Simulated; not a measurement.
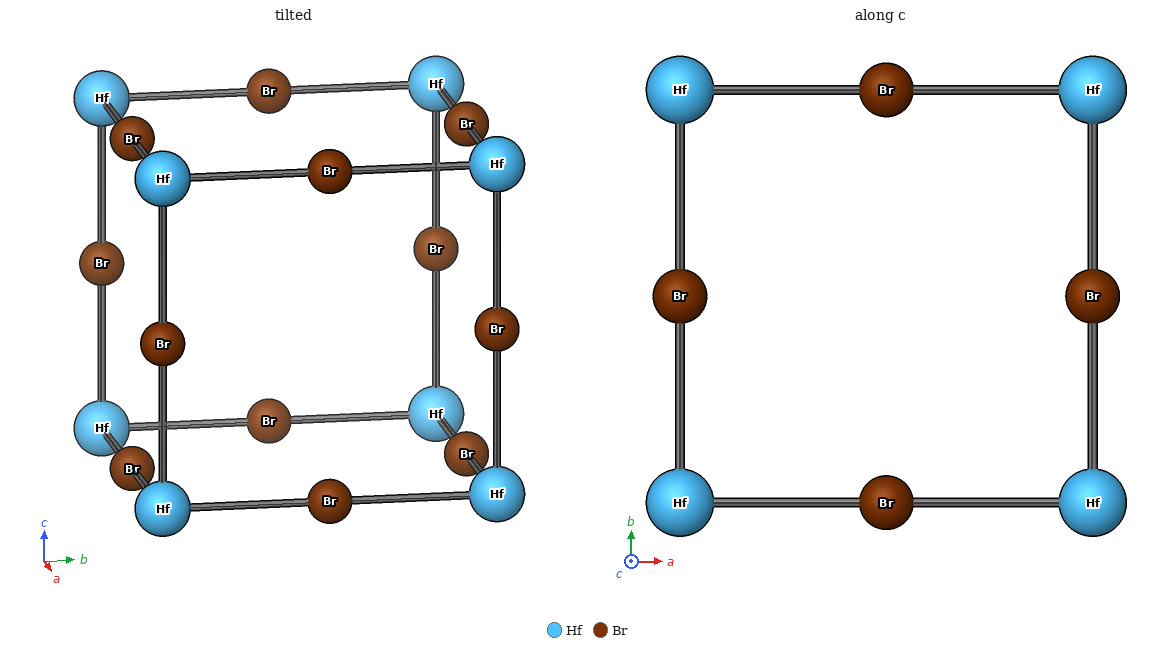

Drawn in the ball-and-stick manner and seen slightly off an axis and along the c axis. Thin lines show the conventional unit cell, with boundary atoms drawn in all their periodic places. Cell: a = 5.28 Å, b = 5.28 Å, c = 5.28 Å, α = 90.00°, β = 90.00°, γ = 90.00°.

Provenance: a random cell made by a generator, so it need not be a real form of the compound. Earlier steps of the study, as a rule a relaxation of our own, may have changed the cell and positions, so they can lie some per cent off the listed ones. An electronic-structure calculation with the program was run on it.

Summary of the structure:

Its composition is HfBr₃. The lattice is primitive cubic and the space group Pm-3m (No. 221). Among the common structure types it is ReO₃ type. Atoms per cell: 4 (1 Hf, 3 Br). Around each Hf lie six Br in an octahedral arrangement at about 2.6 Å. Each Br has two Hf in a linear arrangement at about 2.6 Å. The bonds build a three-dimensional framework.

Setup: DFT PBE, scalar-relativistic, plane waves, PAW; a 420 eV plane-wave basis, the zone sampled with 10×10×10 points, Gaussian smearing of 0.1 eV, no spin polarisation.

What is the electronic character?

No gap: in this calculation bands cross the Fermi level.

Predict the Bader charges.

Hf +1.88 e; Br -0.63 e.

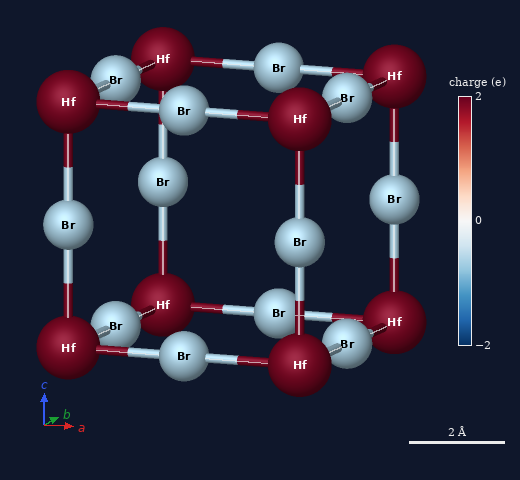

The atoms coloured by those charges. The run's cell of 4 atoms is drawn.

Does the calculation find this structure at rest?

Yes. All forces vanish to within 0.01 eV/Å. The pressure is 0.0 GPa, close to zero.

Timing: the PBE single point behind this (4 atoms in its input) needed 2.3 min on one thread of Intel Xeon at 2.5 GHz (Skylake/Cascade Lake), with a peak memory of 0.58 GiB. Command: `dft run input.yaml --threads 1 --pin off --max-ram 2560MiB --backend cpu --events-out ev --progress --plain --runs-dir out`. The host was shared, and the program was a development build.
